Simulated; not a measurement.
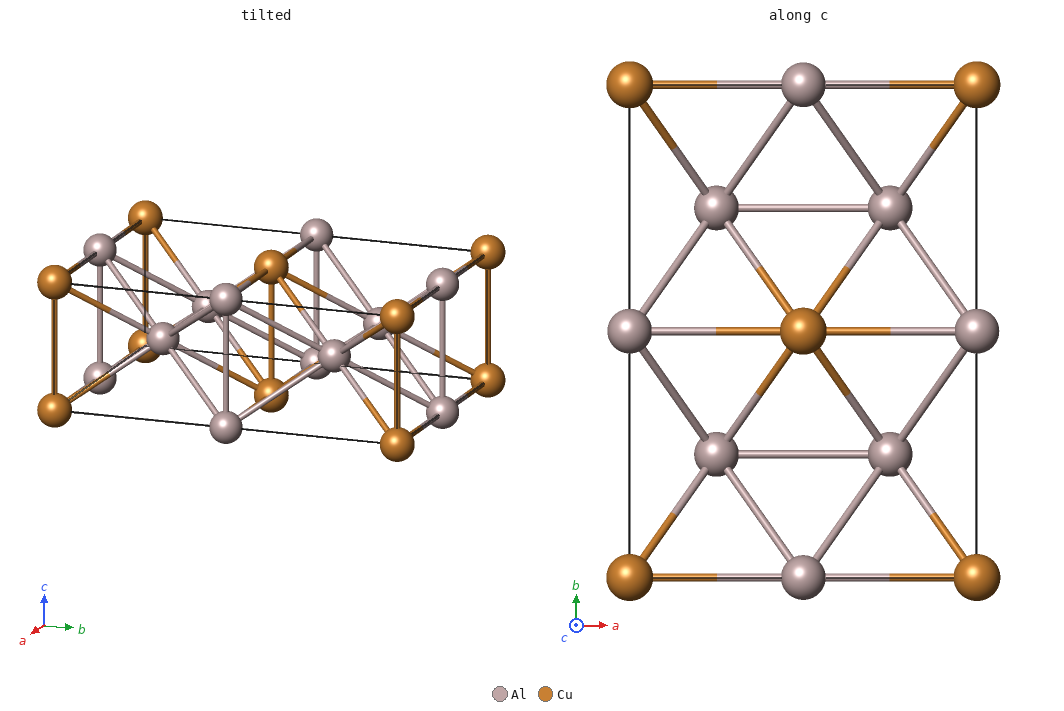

The figure gives a ball-and-stick picture of the atoms, viewed slightly off an axis and along the c axis. The lines enclose the conventional unit cell; boundary atoms appear with their images. Cell: a = 5.49 Å, b = 7.79 Å, c = 2.83 Å, α = 90.00°, β = 90.00°, γ = 90.00°.

Origin of the cell: a structure type filled with these elements by a generator (whether the compound takes this form wasn't checked). Earlier steps of the study may have refined or changed the cell and positions. The program was used for an electronic-structure calculation on it.

Question: Give a description of the structure.

Answer: Composition: Al$_{3}$Cu. The atoms follow space group Cmmm (No. 65); the Bravais lattice is base-centred orthorhombic. Atoms per cell: 8 (6 Al, 2 Cu). Each Cu atom is coordinated by ten Al and two Cu in a cuboctahedral arrangement (about 2.8 Å to Al, 2.8 Å to Cu). Al takes two kinds of site: 4f with eight Al and four Cu in a cuboctahedral arrangement (about 2.7 to 2.8 Å to Al, 2.8 Å to Cu); 2b with ten Al and two Cu in a cuboctahedral arrangement (about 2.8 Å to Al, 2.7 Å to Cu). The bonds build a three-dimensional framework.

All computed values are from DFT r2SCAN, scalar-relativistic, plane waves, PAW. Settings: a kinetic-energy cutoff of 500 eV, k-points about 0.14 Å⁻¹ apart, Gaussian smearing of 0.1 eV, no spin polarisation.

Question: Classify it as metallic or gapped, with the value.

Answer: No gap: in this calculation bands cross the Fermi level.

Question: How are the electrons shared out in a Bader analysis?

Answer: Al +0.24 e; Cu -0.73 e.

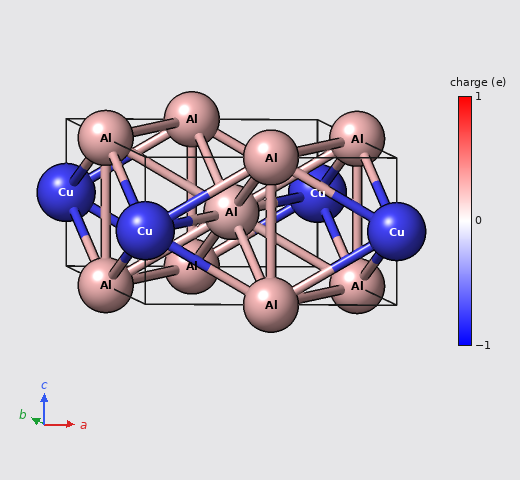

The atoms coloured by those charges. The run's cell of 4 atoms is drawn, so axes and origin can differ from the first picture.

Question: Is the structure relaxed at this level of theory?

Answer: No. All forces vanish to within 0.01 eV/Å. The pressure is -3.1 GPa, so the cell would contract.

The r2SCAN single point behind this (4 atoms in its input) took 2.4 min of wall time on one thread of Arm Neoverse V2, with a peak memory of 0.88 GiB. Launch command: `dft run input.yaml --threads 1 --pin off --max-ram 3072MiB --backend cpu --events-out ev --progress --plain --runs-dir out`. The host was shared with other jobs. The program was a development build.
